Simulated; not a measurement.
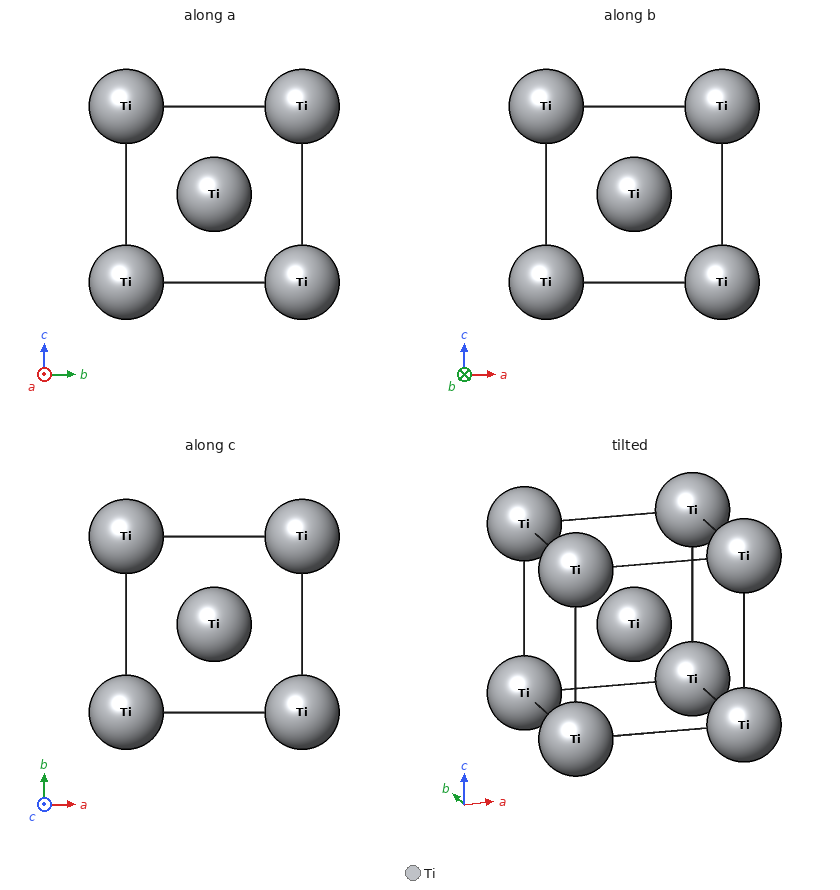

The figure gives a spheres-only picture of the atoms, viewed along the a axis, along the b axis, along the c axis and slightly off an axis. The parallelepiped is the conventional unit cell.

Lattice parameters: a = 3.2806 Å, b = 3.2806 Å, c = 3.2806 Å, α = 90.000°, β = 90.000°, γ = 90.000°.

### Give the structure in the form of a CIF with its space group and independent sites.

```cif
data_structure
_symmetry_space_group_name_H-M 'I m -3 m'
_symmetry_Int_Tables_number 229
_cell_length_a 3.2806
_cell_length_b 3.2806
_cell_length_c 3.2806
_cell_angle_alpha 90.000
_cell_angle_beta 90.000
_cell_angle_gamma 90.000
_cell_volume 35.31
loop_
_atom_site_label
_atom_site_type_symbol
_atom_site_symmetry_multiplicity
_atom_site_Wyckoff_symbol
_atom_site_fract_x
_atom_site_fract_y
_atom_site_fract_z
_atom_site_occupancy
Ti1 Ti 2 a 0.0000 0.0000 0.0000 1
```

Its origin is a structure type filled with this element by a generator (whether the element takes this form wasn't checked). Earlier steps of the study may have refined or changed the cell and positions. A calculation with the program used it as input.

The PBE single point behind this took 0.61 s of wall time on 4 threads (processor not recorded). The program was a development build.
